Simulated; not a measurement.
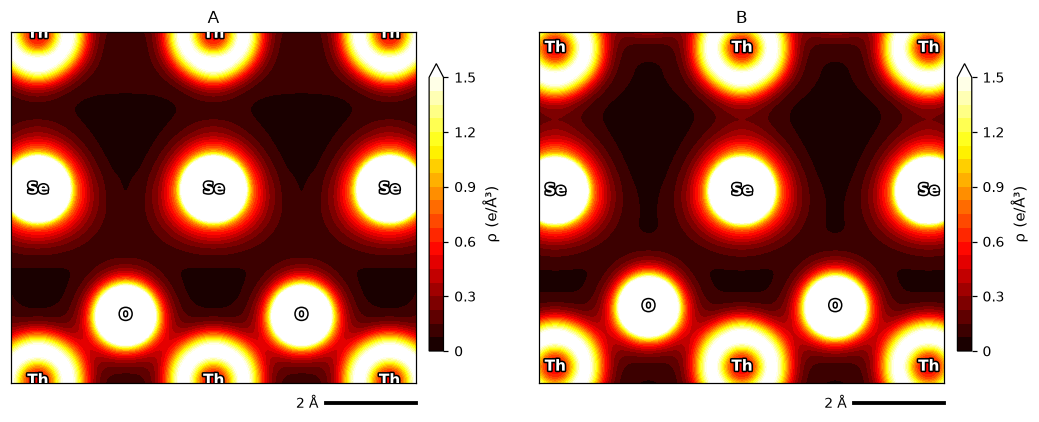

ThSeO. The valence electron density of two cells that differ in size and shape, on the (010) plane of each (indices in the axes of the calculation cell), at one length scale and on one colour scale: B has 20.0 Å³ an atom and A 19.3.

All numbers below come from an electronic-structure code, DFT PBEsol, scalar-relativistic, plane waves, PAW.

Core electrons are frozen (PAW), and the valence fields are smoothed inside the atomic spheres.

**What changes from the larger cell to the smaller?**

From the larger cell to the smaller, one Th–Se contact goes from 3.15 to 3.43 Å, and the density at its midpoint from 0.22 to 0.14 e/Å³, the ELF there from 0.30 to 0.15; Th–O goes from 2.45 to 2.42 Å, and the density at its midpoint from 0.49 to 0.53 e/Å³; the pressure goes from −9 to −3.3 GPa; the Kohn–Sham gap goes from 0.81 eV to 0.56 eV.

Of two timed runs behind this (PBEsol single point; inputs of 6 atoms), the shorter needed 11 s of wall time and the longer 12 s, on 4 threads of Arm Neoverse V1. The hosts were shared, and the program was a development build.
